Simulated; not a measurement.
```
Nd S
1.0
     5.09881    0.00000    0.00000
    -2.54941    4.41570    0.00000
     0.00000    0.00000    6.03410
Nd S
2 2
Direct
  0.66667 0.33333 0.00000
  0.33333 0.66667 0.50000
  0.66667 0.33333 0.50000
  0.33333 0.66667 0.00000
```

Space group P6₃/mmc; started from the wurtzite prototype, which need not be the ambient phase; the SCF solution may not be the lowest one; Hubbard U of 6 eV on Nd f only; spin-polarised.

Method: DFT PBE+U, scalar-relativistic, plane waves, PAW.

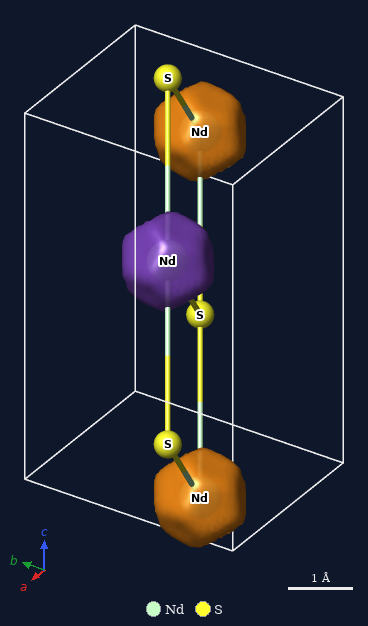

NdS. Isosurfaces of the spin density at +0.5 (orange) and −0.5 e/Å³ (purple), seen at an oblique angle. Sticks mark near contacts.

In a PAW calculation such maps are meaningful between the atoms, not at the nuclei.

### Where is the spin, and how is it ordered?

The largest spin moments sit on Nd: +3.8 μB and −3.8 μB in one cell of 4 atoms: antiferromagnetic in this solution, which needn't be the ground state, with every nearest magnetic neighbour opposed. The cell of the calculation (4 atoms) carries 0.0 μB of net spin moment.

The PBE+U single point behind this (4 atoms in its input) took 42 s of wall time on 2 threads of Arm Neoverse V2, with a peak memory of 0.75 GiB. Launch command: `dft run input.yaml --threads 2 --pin off --max-ram 2662MiB --backend cpu --events-out ev --progress --plain --runs-dir out`. The host was shared, so the time is rough. The program was a development build.
